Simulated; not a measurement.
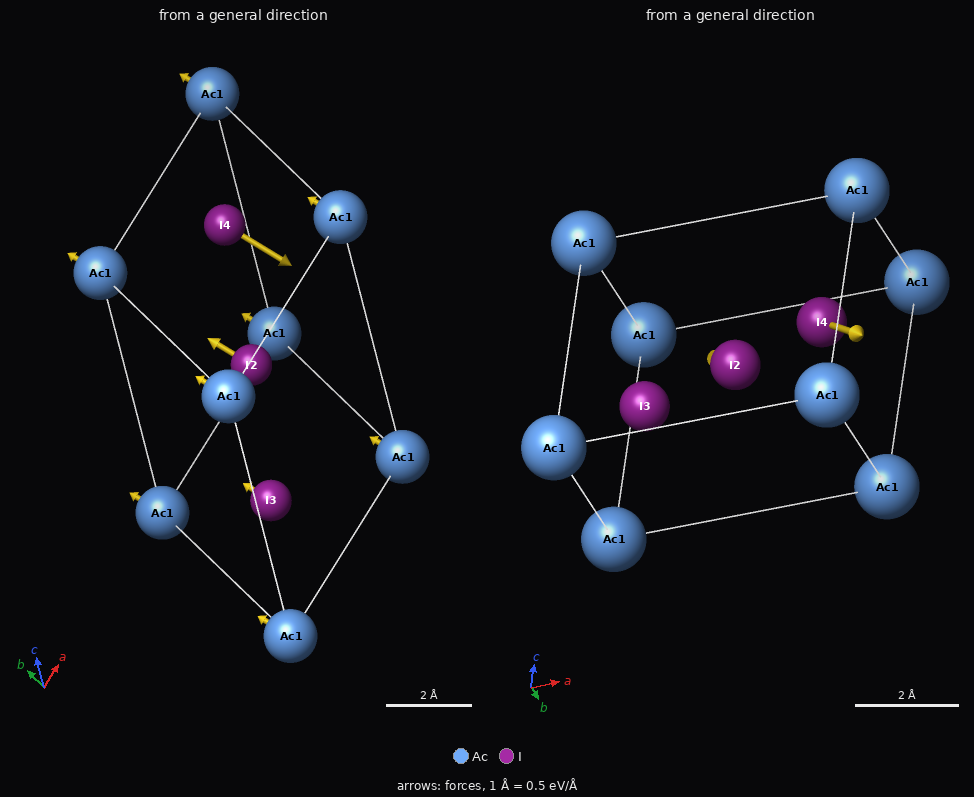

Drawn in the spheres-only manner and seen from two general directions. Thin lines show the simulation cell, with boundary atoms drawn in all their periodic places. The arrows are the computed forces on the atoms.

System: AcI$_{3}$. Electronic-structure method: unnamed code, DFT PBE, scalar-relativistic, plane waves, PAW. Parameters: a cutoff energy of 600 eV, an 8×8×8 k-point grid, Gaussian smearing of 0.05 eV, no spin polarisation.

Are the forces small enough to call this converged?

Answer. No. The atoms still feel forces of up to about 0.7 eV/Å, far above a usual threshold of 0.01 to 0.03 eV/Å.

Which atom is furthest from force balance?

Answer. I4, about 0.7 eV/Å.

The model was built from a structure type filled with these elements by a generator (whether the compound takes this form wasn't checked). The cell was then strained or its atoms displaced on purpose. A calculation with the program used it as input.

Run time: the PBE single point behind this (4 atoms in its input) needed 62 s of wall time on 2 threads (processor not recorded). The program was a development build.
